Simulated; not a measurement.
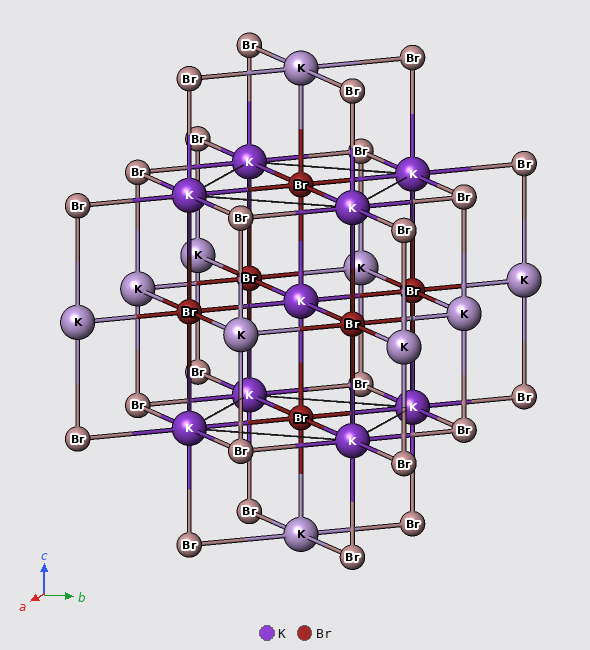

A ball-and-stick rendering, viewed slightly off an axis. Thin lines show the conventional unit cell, with boundary atoms drawn in all their periodic places. Atoms of adjacent cells appear where they bond to atoms in the box, in fainter colours.

KBr, space group I4/mmm (No. 139), a = 4.794 Å, b = 4.794 Å, c = 6.567 Å, α = 90.00°, β = 90.00°, γ = 90.00°. Provenance: a structure type filled with these elements by a generator (whether the compound takes this form wasn't checked). The cell was then strained or its atoms displaced on purpose. It went into a calculation with the program.

This one geometry was computed with an electronic-structure code (DFT, plane waves, PAW) at three levels of theory: PBE, r2SCAN and HSE06. It was relaxed with r2SCAN and then strained.

How does the band gap change with the level of theory?

Answer. PBE: a gap of 4.30 eV, direct; r2SCAN: a gap of 4.93 eV, direct; HSE06: a gap of 5.46 eV, direct.

Collect the results in a table.

Answer.
| level | cutoff (eV) | k-mesh of the run's cell | gap (eV) | pressure (GPa) |
| --- | --- | --- | --- | --- |
| PBE | 420 | 6×6×6 | 4.30 | 0.0 |
| r2SCAN | 500 | 6×6×6 | 4.93 | -0.6 |
| HSE06 | 420 | 4×4×4 | 5.46 | -0.2 |

Gaps are taken on the k-mesh, the band path or extra points of each run.

Wall-clock times with 2 atoms in the input: PBE single point, 1.9 s; r2SCAN single point, 4.3 s; HSE06 single point, 37 s. They ran on 4 threads (processor not recorded). Launch command: `dft run input.yaml --threads 4 --pin off --max-ram 3686MiB --backend cpu --events-out ev --progress --plain --runs-dir out`. This isn't a like-for-like benchmark. The program was a development build.
